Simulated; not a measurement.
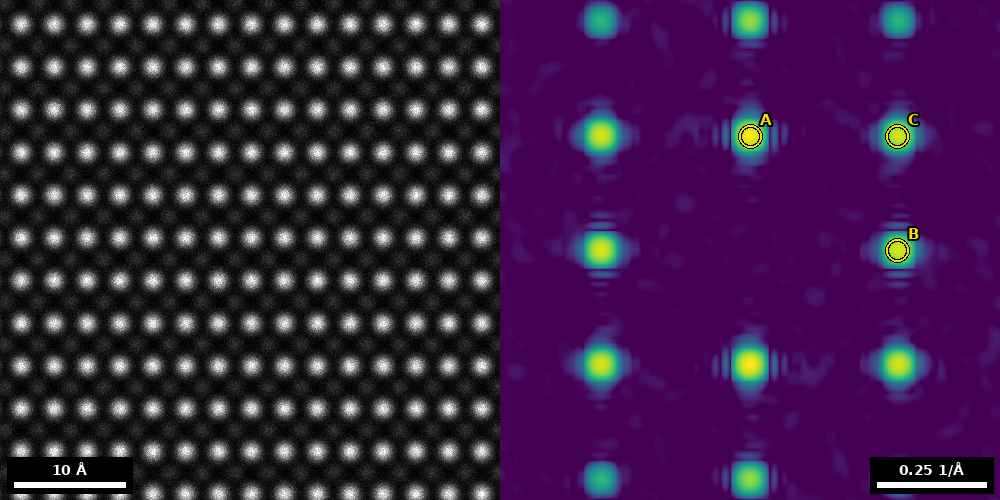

HAADF-like image of ThAs (P4_2/mmc, No. 131) along [110]. Simulated incoherent Z contrast: every atom adds Z^1.7 spread by a probe of 1.30 Å full width; channelling and multiple scattering are left out. Shot noise was added. Atomic positions: the input geometry of an electronic-structure calculation (not necessarily at equilibrium); the starting structure was generated, so it need not be a known form of this composition.

The right panel is the modulus of the image's Fourier transform on a logarithmic scale.

a = 4.176 Å, b = 4.176 Å, c = 7.669 Å, α = 90.00°, β = 90.00°, γ = 90.00°

Question: Index the marked spots and give their plane spacings (the zone axis points at the viewer; indices equivalent by symmetry, or all signs reversed, are as good).

Answer: A: (0 0 -2), d = 3.83 Å; B: (1 -1 0), d = 2.95 Å; C: (1 -1 -2), d = 2.34 Å. A and B enclose 90°, and every spot obeys the zone law hu + kv + lw = 0 for [110].

A run of the LDA single point behind this (4 atoms in its input) needed 30 s of wall time on 4 threads of Arm Neoverse N1. The host was shared, and the program was a development build.
